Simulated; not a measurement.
Single-point calculation of Ga$_{22}$Al$_{10}$As$_{32}$ (part 2 of 2)

The same run, continued: Ga$_{22}$Al$_{10}$As$_{32}$ (P1, 64 atoms in the cell); DFT, HSE06 with spin-orbit coupling, PAW, plane waves; cutoff 420 eV, 1×1×1 k-mesh, Fermi–Dirac smearing of 0.01 eV. The structure was built on a prototype by a generator; it need not be a known phase.

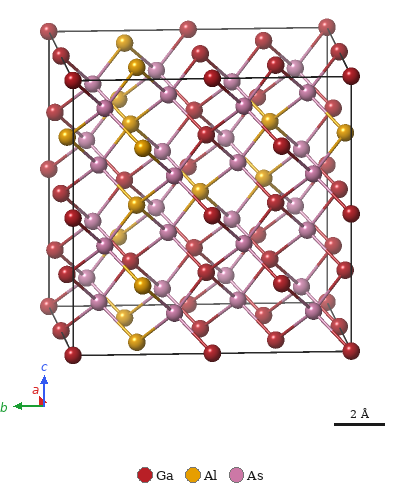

*The input geometry (ball-and-stick view of the cell of the calculation, seen at an oblique angle).*

```
hybrid outer 2: dexx = +2.915e-5 eV, tail = 6.46e-7 eV, Δε = 2.48e-3 eV (about 8.02e-5 eV left of the loop's levels), ΔF = 3.51e-3 eV/Å (tail 9.67e-4)
NSCF: frozen V_eff on 1 k-points
hybrid SCF converged: 2 outer / 15 inner (+10 warm-up), last move |dexx| = 2.92e-5 eV, tail = 6.46e-7 eV
Magnetization: |M| = 0.0000 μB,  M = (+0.0000, +0.0000, +0.0000) μB
Absolute magnetization: 0.0000 μB (∫|m|)
  site 0: m = (+0.0000, +0.0000, +0.0000) μB, |m| = 0.0000 μB  (R = 1.01 Å)
  site 1: m = (+0.0000, +0.0000, +0.0000) μB, |m| = 0.0000 μB  (R = 1.01 Å)
  site 2: m = (+0.0000, +0.0000, +0.0000) μB, |m| = 0.0000 μB  (R = 1.01 Å)
  site 3: m = (+0.0000, +0.0000, +0.0000) μB, |m| = 0.0000 μB  (R = 1.01 Å)
  site 4: m = (+0.0000, +0.0000, +0.0000) μB, |m| = 0.0000 μB  (R = 1.01 Å)
  site 5: m = (+0.0000, +0.0000, +0.0000) μB, |m| = 0.0000 μB  (R = 1.01 Å)
  site 6: m = (+0.0000, +0.0000, +0.0000) μB, |m| = 0.0000 μB  (R = 1.01 Å)
  site 7: m = (+0.0000, +0.0000, +0.0000) μB, |m| = 0.0000 μB  (R = 1.01 Å)
  site 8: m = (+0.0000, +0.0000, +0.0000) μB, |m| = 0.0000 μB  (R = 1.01 Å)
  site 9: m = (+0.0000, +0.0000, +0.0000) μB, |m| = 0.0000 μB  (R = 1.01 Å)
  site 10: m = (+0.0000, +0.0000, +0.0000) μB, |m| = 0.0000 μB  (R = 1.01 Å)
  site 11: m = (+0.0000, +0.0000, +0.0000) μB, |m| = 0.0000 μB  (R = 1.01 Å)
  site 12: m = (+0.0000, +0.0000, +0.0000) μB, |m| = 0.0000 μB  (R = 1.01 Å)
  site 13: m = (+0.0000, +0.0000, +0.0000) μB, |m| = 0.0000 μB  (R = 1.01 Å)
  site 14: m = (+0.0000, +0.0000, +0.0000) μB, |m| = 0.0000 μB  (R = 1.01 Å)
  site 15: m = (+0.0000, +0.0000, +0.0000) μB, |m| = 0.0000 μB  (R = 1.01 Å)
  site 16: m = (+0.0000, +0.0000, +0.0000) μB, |m| = 0.0000 μB  (R = 1.01 Å)
  site 17: m = (+0.0000, +0.0000, +0.0000) μB, |m| = 0.0000 μB  (R = 1.01 Å)
  site 18: m = (+0.0000, +0.0000, +0.0000) μB, |m| = 0.0000 μB  (R = 1.01 Å)
  site 19: m = (+0.0000, +0.0000, +0.0000) μB, |m| = 0.0000 μB  (R = 1.01 Å)
  site 20: m = (+0.0000, +0.0000, +0.0000) μB, |m| = 0.0000 μB  (R = 1.01 Å)
  site 21: m = (+0.0000, +0.0000, +0.0000) μB, |m| = 0.0000 μB  (R = 1.01 Å)
  site 22: m = (+0.0000, +0.0000, +0.0000) μB, |m| = 0.0000 μB  (R = 1.01 Å)
  site 23: m = (+0.0000, +0.0000, +0.0000) μB, |m| = 0.0000 μB  (R = 1.01 Å)
  site 24: m = (+0.0000, +0.0000, +0.0000) μB, |m| = 0.0000 μB  (R = 1.01 Å)
  site 25: m = (+0.0000, +0.0000, +0.0000) μB, |m| = 0.0000 μB  (R = 1.01 Å)
  site 26: m = (+0.0000, +0.0000, +0.0000) μB, |m| = 0.0000 μB  (R = 1.01 Å)
  site 27: m = (+0.0000, +0.0000, +0.0000) μB, |m| = 0.0000 μB  (R = 1.01 Å)
  site 28: m = (+0.0000, +0.0000, +0.0000) μB, |m| = 0.0000 μB  (R = 1.01 Å)
  site 29: m = (+0.0000, +0.0000, +0.0000) μB, |m| = 0.0000 μB  (R = 1.01 Å)
  site 30: m = (+0.0000, +0.0000, +0.0000) μB, |m| = 0.0000 μB  (R = 1.01 Å)
  site 31: m = (+0.0000, +0.0000, +0.0000) μB, |m| = 0.0000 μB  (R = 1.01 Å)
  site 32: m = (+0.0000, +0.0000, +0.0000) μB, |m| = 0.0000 μB  (R = 1.01 Å)
  site 33: m = (+0.0000, +0.0000, +0.0000) μB, |m| = 0.0000 μB  (R = 1.01 Å)
  site 34: m = (+0.0000, +0.0000, +0.0000) μB, |m| = 0.0000 μB  (R = 1.01 Å)
  site 35: m = (+0.0000, +0.0000, +0.0000) μB, |m| = 0.0000 μB  (R = 1.01 Å)
  site 36: m = (+0.0000, +0.0000, +0.0000) μB, |m| = 0.0000 μB  (R = 1.01 Å)
  site 37: m = (+0.0000, +0.0000, +0.0000) μB, |m| = 0.0000 μB  (R = 1.01 Å)
  site 38: m = (+0.0000, +0.0000, +0.0000) μB, |m| = 0.0000 μB  (R = 1.01 Å)
  site 39: m = (+0.0000, +0.0000, +0.0000) μB, |m| = 0.0000 μB  (R = 1.01 Å)
  site 40: m = (+0.0000, +0.0000, +0.0000) μB, |m| = 0.0000 μB  (R = 1.01 Å)
  site 41: m = (+0.0000, +0.0000, +0.0000) μB, |m| = 0.0000 μB  (R = 1.01 Å)
  site 42: m = (+0.0000, +0.0000, +0.0000) μB, |m| = 0.0000 μB  (R = 1.01 Å)
  site 43: m = (+0.0000, +0.0000, +0.0000) μB, |m| = 0.0000 μB  (R = 1.01 Å)
  site 44: m = (+0.0000, +0.0000, +0.0000) μB, |m| = 0.0000 μB  (R = 1.01 Å)
  site 45: m = (+0.0000, +0.0000, +0.0000) μB, |m| = 0.0000 μB  (R = 1.01 Å)
  site 46: m = (+0.0000, +0.0000, +0.0000) μB, |m| = 0.0000 μB  (R = 1.01 Å)
  site 47: m = (+0.0000, +0.0000, +0.0000) μB, |m| = 0.0000 μB  (R = 1.01 Å)
  site 48: m = (+0.0000, +0.0000, +0.0000) μB, |m| = 0.0000 μB  (R = 1.01 Å)
  site 49: m = (+0.0000, +0.0000, +0.0000) μB, |m| = 0.0000 μB  (R = 1.01 Å)
  site 50: m = (+0.0000, +0.0000, +0.0000) μB, |m| = 0.0000 μB  (R = 1.01 Å)
  site 51: m = (+0.0000, +0.0000, +0.0000) μB, |m| = 0.0000 μB  (R = 1.01 Å)
  site 52: m = (+0.0000, +0.0000, +0.0000) μB, |m| = 0.0000 μB  (R = 1.01 Å)
  site 53: m = (+0.0000, +0.0000, +0.0000) μB, |m| = 0.0000 μB  (R = 1.01 Å)
  site 54: m = (+0.0000, +0.0000, +0.0000) μB, |m| = 0.0000 μB  (R = 1.01 Å)
  site 55: m = (+0.0000, +0.0000, +0.0000) μB, |m| = 0.0000 μB  (R = 1.01 Å)
  site 56: m = (+0.0000, +0.0000, +0.0000) μB, |m| = 0.0000 μB  (R = 1.01 Å)
  site 57: m = (+0.0000, +0.0000, +0.0000) μB, |m| = 0.0000 μB  (R = 1.01 Å)
  site 58: m = (+0.0000, +0.0000, +0.0000) μB, |m| = 0.0000 μB  (R = 1.01 Å)
  site 59: m = (+0.0000, +0.0000, +0.0000) μB, |m| = 0.0000 μB  (R = 1.01 Å)
  site 60: m = (+0.0000, +0.0000, +0.0000) μB, |m| = 0.0000 μB  (R = 1.01 Å)
  site 61: m = (+0.0000, +0.0000, +0.0000) μB, |m| = 0.0000 μB  (R = 1.01 Å)
  site 62: m = (+0.0000, +0.0000, +0.0000) μB, |m| = 0.0000 μB  (R = 1.01 Å)
  site 63: m = (+0.0000, +0.0000, +0.0000) μB, |m| = 0.0000 μB  (R = 1.01 Å)
Free energy (F): -244036.490858 eV
Harris-Foulkes:  -244036.490858 eV  (|F-HF|=4.89e-8)
Internal energy: -244036.490858 eV  (E = F + TS)
E sigma→0 (E₀):  -244036.490858 eV
Fermi energy:    8.112078 eV
--- Per-component energies (eV) ---
  E_band       = -11735.041896
  E_kinetic    = 6061.878722
  E_local      = -113649.790243  (includes V_loc(G=0)·N_el)
  E_nonlocal   = -11970.130491
  E_hartree    = 57962.524557
  E_xc         = -3590.120257
  E_vxc        = -3293.817925  (∫ρ·V_xc dr)
  E_exx        = -3056.091668  (= α·E_x^exact, valence–valence)
  E_paw        = -105017.437508  (= ΣΔE_a)
  E_vpaw       = 1303.942059  (= ΣTr[D̂ρ^β])
  E_aug_tail   = -0.002896  (compensation charges beyond the density's cutoff)
  E_ewald      = -70755.060773
  E_core_change = -22.260387  (= ΣΔE_core)
  E_smearing   = -0.000000  (= −TS)
  E_closure    = 0.000085  (closes the sum)
  Σ components = -244036.490858   (vs F -244036.490858, Δ=-5.82e-11)
--- Forces (eV/Å), atoms counted from 1 ---
  atom   1  Ga    -0.01852286    -0.00558181    -0.01273174
  atom   2  Ga    -0.00481267    -0.00328281    -0.00379380
  atom   3  Ga    -0.00118626     0.00668552     0.00566600
  atom   4  Ga     0.00716106     0.00300885    -0.00880995
  atom   5  Ga    -0.02699051    -0.01492442    -0.01857233
  atom   6  Ga    -0.00720421     0.00957363    -0.00376076
  atom   7  Ga    -0.00020889    -0.00191299    -0.00397169
  atom   8  Ga    -0.01354239    -0.01271346    -0.01421964
  atom   9  Ga     0.01808288     0.00292636    -0.00161284
  atom  10  Ga    -0.01499779    -0.01396562    -0.00966244
  atom  11  Ga    -0.00212391    -0.01662775     0.00001528
  atom  12  Ga    -0.01747916    -0.01413122    -0.01273529
  atom  13  Ga     0.00188718     0.00303391     0.01560083
  atom  14  Ga     0.01187248     0.01116520     0.00322725
  atom  15  Ga    -0.01110476     0.00328041    -0.00023978
  atom  16  Ga    -0.01698878    -0.01287595    -0.01173883
  atom  17  Ga     0.00395757     0.00874305    -0.00622461
  atom  18  Ga    -0.00918147    -0.00870484    -0.01625665
  atom  19  Ga    -0.00260176     0.00011720    -0.00553031
  atom  20  Ga    -0.00978976    -0.01542222    -0.01530875
  atom  21  Ga     0.00728207     0.00328372     0.01299841
  atom  22  Ga    -0.01497242    -0.01003469    -0.00642459
  atom  23  Al     0.00935385     0.01851666     0.01488911
  atom  24  Al     0.00910181     0.00268884     0.01170708
  atom  25  Al     0.01542377     0.00545580     0.01955526
  atom  26  Al     0.01774814     0.00712777     0.00424987
  atom  27  Al     0.01990201     0.00364272     0.02143373
  atom  28  Al     0.01296815     0.00889289    -0.00038349
  atom  29  Al     0.02969984     0.00044978     0.01198235
  atom  30  Al     0.01603781     0.01687071     0.00976195
  atom  31  Al     0.01516385     0.01258697     0.00139550
  atom  32  Al     0.01847182    -0.00447039     0.01251697
  atom  33  As     0.00976539     0.01486364     0.01007321
  atom  34  As     0.02450056    -0.03885397     0.03980155
  atom  35  As    -0.02702120     0.06122955    -0.03371935
  atom  36  As    -0.03987215     0.06145168    -0.01151662
  atom  37  As     0.01045726     0.01385928     0.00350574
  atom  38  As    -0.01910444     0.06496677    -0.02507891
  atom  39  As     0.03585032     0.03450633    -0.05765435
  atom  40  As    -0.07631725     0.01599724     0.00786845
  atom  41  As     0.00270728     0.00891671     0.00739485
  atom  42  As     0.05091038    -0.03238441    -0.01995255
  atom  43  As    -0.00273457    -0.00979919    -0.00797797
  atom  44  As    -0.04175107    -0.05228126     0.03322319
  atom  45  As     0.00744295     0.00722298     0.01017238
  atom  46  As    -0.02350887    -0.02354432    -0.01174349
  atom  47  As     0.01490557    -0.06277331     0.01557114
  atom  48  As     0.03655282    -0.04831183     0.02845629
  atom  49  As     0.00891243     0.00475586     0.00487411
  atom  50  As     0.01665817     0.01083702    -0.05763353
  atom  51  As    -0.03271183    -0.01785225     0.04474555
  atom  52  As    -0.02986724     0.05550300    -0.03190318
  atom  53  As    -0.04464330     0.02276063     0.03954474
  atom  54  As     0.01580999     0.01186347     0.01376649
  atom  55  As     0.01764062     0.03789449    -0.04466468
  atom  56  As    -0.01270444     0.05817484    -0.01288921
  atom  57  As     0.00513882     0.00072654     0.00157838
  atom  58  As     0.01244110     0.00892137     0.01540382
  atom  59  As     0.00750068    -0.06724683     0.01040361
  atom  60  As     0.04466255    -0.04532280    -0.04364422
  atom  61  As    -0.02883341    -0.03160100     0.06525973
  atom  62  As    -0.01623656    -0.01460685    -0.00274036
  atom  63  As     0.01366671     0.01249183     0.00607300
  atom  64  As     0.01738576    -0.05583966     0.01016694
  max |Σ_I F_I| component: 2.13e-4 eV/Å
--- Band table (eV) ---
  k-point 0: bands = ["-31.6039", "-31.6039", "-31.6034", "-31.6034", "-31.6031", "-31.6031", "-31.6030", "-31.6030", "-31.6012", "-31.6012", ... 746 levels left out ..., "5.9219", "5.9219", "5.9279", "5.9279", "5.9337", "5.9337", "5.9396", "5.9396", "5.9466", "5.9466", "5.9527", "5.9527", "5.9572", "5.9572", "5.9629", "5.9629", "5.9705", "5.9705", "5.9747", "5.9747", "5.9767", "5.9767", "5.9905", "5.9905", "5.9924", "5.9924", "6.1239", "6.1239", "6.1255",
      "6.1255", "6.1581", "6.1581", "6.1585", "6.1585", "6.9215", "6.9215", "7.2651", "7.2651", "7.2693", "7.2693", "8.9498", "8.9498", "9.0879", "9.0879", "9.1429", "9.1429", "9.2285", "9.2285", "9.2358", "9.2358", "9.2387", "9.2387", "9.3822", "9.3822", "9.4182", "9.4182", "9.5120", "9.5120", "9.7053", "9.7053", "9.8524", "9.8524", "9.9432", "9.9432", "9.9951", "9.9951", "10.0079", "10.0079", "10.0416",
      "10.0416", "10.0868", "10.0868", "10.1630", "10.1630", "10.7543", "10.7543", "10.7693", "10.7693", "10.7889", "10.7889", "10.7992", "10.7992", "10.8298", "10.8298", "10.8441", "10.8441", "10.9685", "10.9685", "10.9857", "10.9857", "10.9898", "10.9898", "11.0057", "11.0057", "11.1780", "11.1780", "11.1897", "11.1897", "11.3273", "11.3273", "11.3602", "11.3602", "11.4035", "11.4035", "11.4375", "11.4375", "11.5132", "11.5132", "11.5910",
      "11.5910", "11.7810", "11.7810", "11.9259", "11.9259", "11.9273", "11.9273", "12.3378", "12.3378", "12.3907", "12.3907", "12.4230", "12.4230", "12.4502", "12.4502", "12.5114", "12.5114", "12.5338", "12.5338", "12.5541", "12.5541", "12.5652", "12.5652", "12.5844", "12.5844", "12.5963", "12.5963", "12.6719", "12.6719", "12.6857", "12.6857", "12.7017", "12.7017", "12.7176", "12.7176", "12.8815", "12.8815", "12.9586", "12.9586", "13.0568",
      "13.0568", "13.1145", "13.1145", "13.2417", "13.2417", "13.3787", "13.3787", "13.5544", "13.5544", "13.5734", "13.5734", "13.5803", "13.5803", "13.6083", "13.6083", "13.6325", "13.6325", "13.6392", "13.6392", "13.6637", "13.6637", "13.6693", "13.6693", "13.6794", "13.6794", "13.7039", "13.7039", "13.7208", "13.7208", "13.7374", "13.7374", "13.7530", "13.7530", "13.7755", "13.7755", "13.7900", "13.7900", "13.7998", "13.7998", "13.8059",
      "13.8059", "13.8159", "13.8159", "13.8273", "13.8273", "13.8360", "13.8360", "13.8471", "13.8471", "13.8523", "13.8523"]
--- Löwdin populations: 64 sites ---
  site symbol       q [e]
     0     Ga     12.8750
     1     Ga     12.8758
     2     Ga     12.8768
     3     Ga     12.8765
     4     Ga     12.8756
     5     Ga     12.8757
     6     Ga     12.8765
     7     Ga     12.8797
     8     Ga     12.8780
     9     Ga     12.8800
    10     Ga     12.8775
    11     Ga     12.8776
    12     Ga     12.8767
    13     Ga     12.8744
    14     Ga     12.8781
    15     Ga     12.8754
    16     Ga     12.8762
    17     Ga     12.8746
    18     Ga     12.8801
    19     Ga     12.8795
    20     Ga     12.8793
    21     Ga     12.8774
    22     Al      2.5616
    23     Al      2.5620
    24     Al      2.5615
    25     Al      2.5637
    26     Al      2.5634
    27     Al      2.5612
    28     Al      2.5631
    29     Al      2.5625
    30     Al      2.5628
    31     Al      2.5617
    32     As     15.0742
    33     As     15.1554
    34     As     15.2372
    35     As     15.2366
    36     As     15.0741
    37     As     15.2372
    38     As     15.1556
    39     As     15.2370
    40     As     15.0731
    41     As     15.2376
    42     As     15.1557
    43     As     15.3171
    44     As     15.0747
    45     As     15.1548
    46     As     15.2367
    47     As     15.1556
    48     As     15.0753
    49     As     15.2368
    50     As     15.2363
    51     As     15.2379
    52     As     15.1551
    53     As     15.0750
    54     As     15.1569
    55     As     15.2359
    56     As     15.0747
    57     As     15.0730
    58     As     15.2371
    59     As     15.3184
    60     As     15.2376
    61     As     15.1561
    62     As     15.0737
    63     As     15.2366
  spilling = 0.001823 (of n_electrons = 796.000000)
```

### Summary

| quantity | value |
| --- | --- |
| outcome | converged |
| space group (tolerance 0.01 Å) | P1 (1) |
| electrons treated | 796 |
| free energy | −244036.4909 eV |
| Fermi energy | 8.112 eV |
| largest force (length of the vector) | 0.078 eV/Å |
| hardware | 1 × NVIDIA GB300 Max-Q, 32 threads of Arm Neoverse-V2, 180 GiB of memory available, shared host |
| wall time | 5.1 min (CPU time 46 min) |
| peak memory | 18 GiB |

### Remarks

The k-point mesh may be coarse for a cell of this size, so the results may not be converged.
